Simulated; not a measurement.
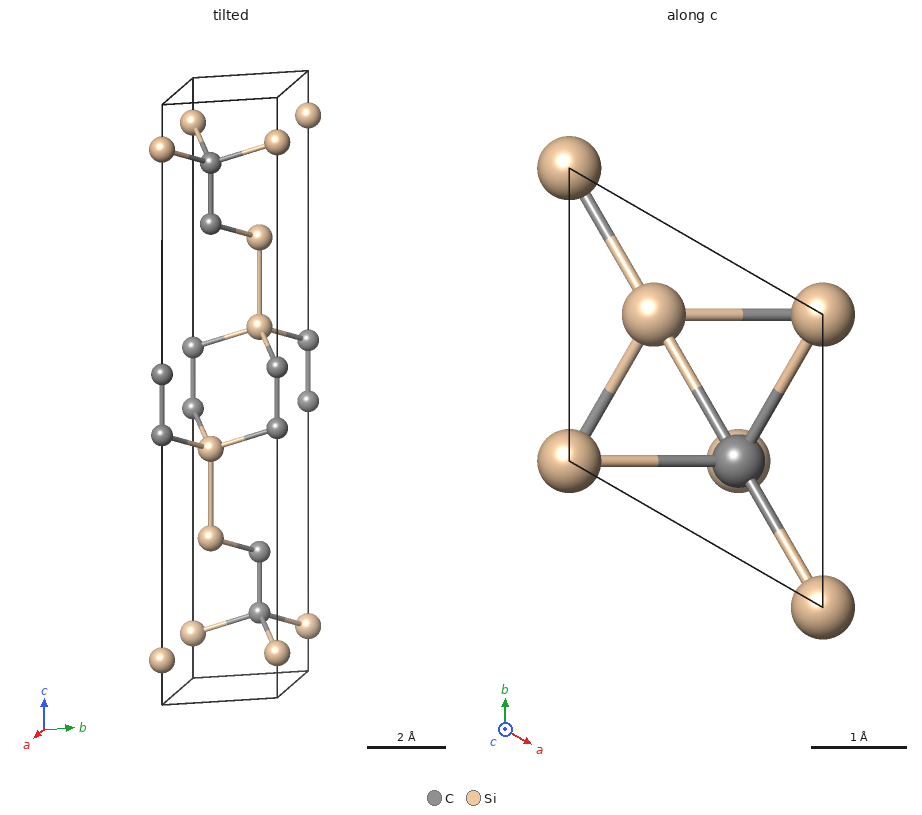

A ball-and-stick rendering, viewed slightly off an axis and along the c axis. One conventional unit cell is framed, with atoms on its boundary repeated.

SiC, space group R-3m (No. 166), a = 3.08 Å, b = 3.08 Å, c = 15.96 Å, α = 90.00°, β = 90.00°, γ = 120.00°.

All computed values are from the program, G0W0 on LDA, plane waves, PAW. Settings: a basis cut at 420 eV, k-points about 0.40 Å⁻¹ apart, no spin polarisation.

**Is it conducting or gapped at this level?**

A semiconductor with a GW gap of 1.13 eV on the k-mesh; by the Kohn–Sham levels that the GW step starts from, with a gap of 0.48 eV, indirect; the smallest direct gap is 1.78 eV.

The cell started as a structure type filled with these elements by a generator (whether the compound takes this form wasn't checked). Earlier steps of the study may have refined or changed the cell and positions. It went into a calculation with the program.

Run time: the run behind this (4 atoms in its input) took 4 min of wall time on 2 threads of Arm Neoverse V1, with a peak memory of 0.54 GiB. The host was shared, and the program was a development build.
